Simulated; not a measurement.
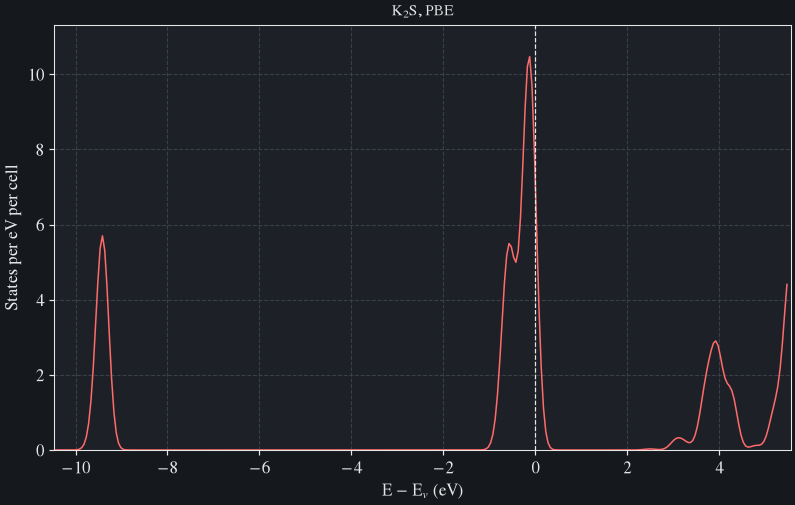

Density of states. Energies are counted from the top of the valence band. The curve is built from the levels of the k mesh with Gaussians 0.3 eV wide, which also blur the band edges.

System: K2S, space group Fm-3m, 3 atoms in the cell, antifluorite type, hydrostatic strain −1.6%.

DFT, PBE, plane waves, PAW, no spin polarisation, 6×6×6 k mesh, Fermi-Dirac smearing of 0.02 eV.

**Is there a gap at the Fermi level, and how wide?**

There is a gap; over the k points computed it is 2.50 eV (indirect; the smallest direct gap is 2.75 eV).

**How wide is the upper valence band?**

The upper group of valence states starts about 0.8 eV under the valence-band top, with a gap beneath it; it holds about 6 electrons a cell.

Run time: the PBE single point behind this (3 atoms in its input) took 0.74 s (wall time) on 4 threads (processor not recorded). The program was a development build.
